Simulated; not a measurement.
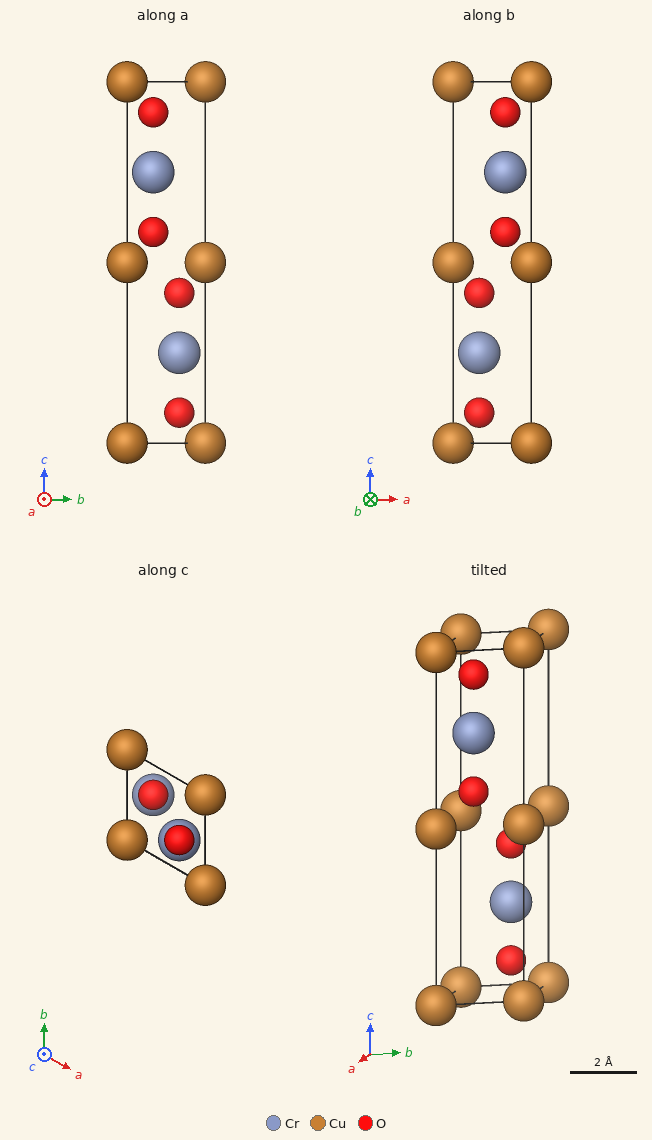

The crystal in a spheres-only representation, seen along the a axis, along the b axis, along the c axis and slightly off an axis. The edges of the conventional unit cell are marked.

Lattice parameters: a = 2.7684 Å, b = 2.7684 Å, c = 11.0704 Å, α = 90.000°, β = 90.000°, γ = 120.000°.

> Give the atomic positions as a CIF in P1 with every atom of the cell, with free fractional coordinates to two decimals.

```cif
data_structure
_symmetry_space_group_name_H-M 'P 1'
_symmetry_Int_Tables_number 1
_cell_length_a 2.7684
_cell_length_b 2.7684
_cell_length_c 11.0704
_cell_angle_alpha 90.000
_cell_angle_beta 90.000
_cell_angle_gamma 120.000
_cell_volume 73.48
loop_
_atom_site_label
_atom_site_type_symbol
_atom_site_fract_x
_atom_site_fract_y
_atom_site_fract_z
_atom_site_occupancy
Cr1 Cr 0.3333 0.6667 0.25 1
Cr2 Cr 0.6667 0.3333 0.75 1
Cu1 Cu 0.00 0.00 0.00 1
Cu2 Cu 0.00 0.00 0.50 1
O1 O 0.3333 0.6667 0.08 1
O2 O 0.6667 0.3333 0.58 1
O3 O 0.3333 0.6667 0.42 1
O4 O 0.6667 0.3333 0.92 1
```

Note that this is a generated cell, made by putting these elements into a known structure type (the compound may or may not exist in this form), and that it hasn't been relaxed. An electronic-structure calculation with the program was run on it.

At this level of theory the cell isn't at rest (compressed, at 47 GPa and force components up to 4.6 eV/Å), so its distances can differ from those at equilibrium, the more so the softer the solid.

Time and hardware: the run behind this (8 atoms in its input) took 2.9 min on one thread (processor not recorded). The program was a development build.
